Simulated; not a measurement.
System: TiO₂.

How it was computed, with an electronic-structure code: relaxed lattice of one prototype by several density functionals, zero stress, symmetry kept, spin-unpolarised plane waves.

| setting | value |
| --- | --- |
| prototype | tetragonal host |
| atoms in cell | 6 |
| periodic directions | 3 |

Predict the volume per atom by functional. The cases: r2SCAN; PBE; PBEsol.

PBEsol gives 9.667 Å³, r2SCAN 9.836 Å³ and PBE 10.223 Å³. The lattice constant a, in Å, is 3.367 for r2SCAN, 3.389 for PBE and 3.361 for PBEsol. The lattice constant c, in Å, is 5.205 for r2SCAN, 5.342 for PBE and 5.134 for PBEsol.

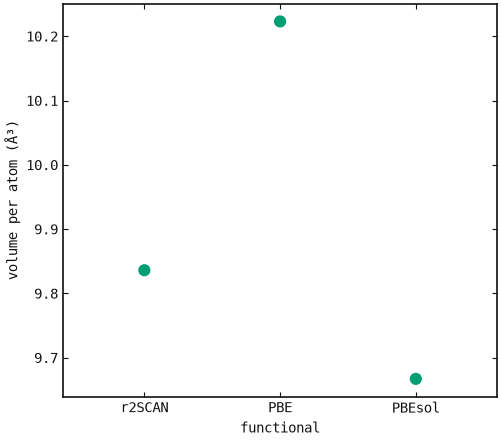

Cost: 3 timed runs behind this (inputs of 6 atoms) took 16 to 21 s of wall time each, on 2 threads of AMD EPYC 7R13 (Zen 3). The machines were shared, and the program was a development build.
